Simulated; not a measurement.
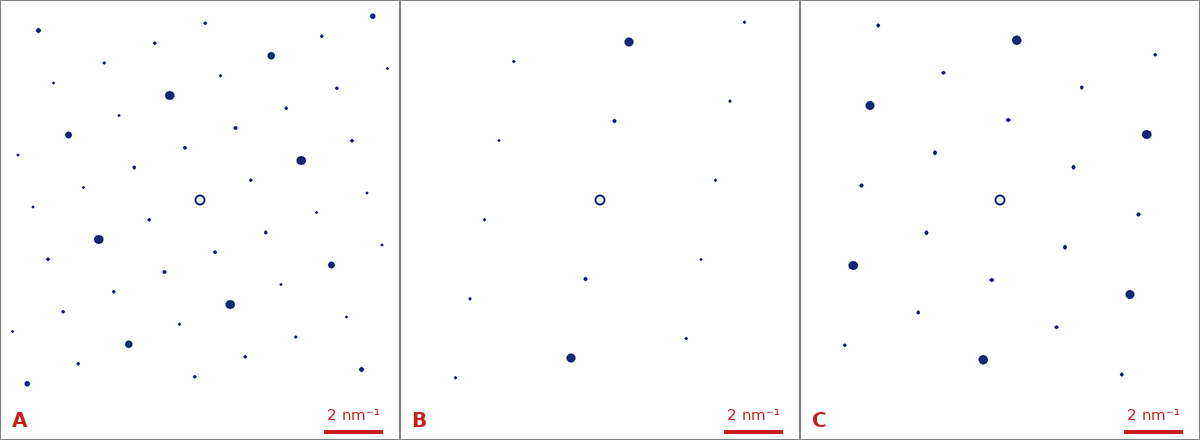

The patterns are kinematic simulations for 200 kV electrons (no multiple scattering; isotropic B = 0.5 Å²).

All three come from GeP3, space group R-3m (No. 166), a = 7.110 Å, c = 10.068 Å (hexagonal axes). Structure: the geometry relaxed with DFT PBE, scalar-relativistic, plane waves, PAW; the starting structure was generated, so it need not be a known form of this composition.

Question: Assign the zone axes [001], [121], [211] to A, B and C.

Answer: A is [211]: centred rectangular net of 0 1 -1 (weak) at d = 5.25 Å and -1 1 1 (weak) at d = 5.25 Å, at 84.7°. B is [121]: centred rectangular net of 2 -1 0 at d = 3.56 Å and 1 1 -3 (weak) at d = 2.44 Å, at 69.9°. C is [001]: hexagonal net of 2 -1 0 at d = 3.56 Å and 1 1 0 at d = 3.56 Å, at 60.0°.

Timing: the PBE cell relaxation behind this (8 atoms in its input) took 3.2 min (wall time) on one thread (processor not recorded). The program was a development build.
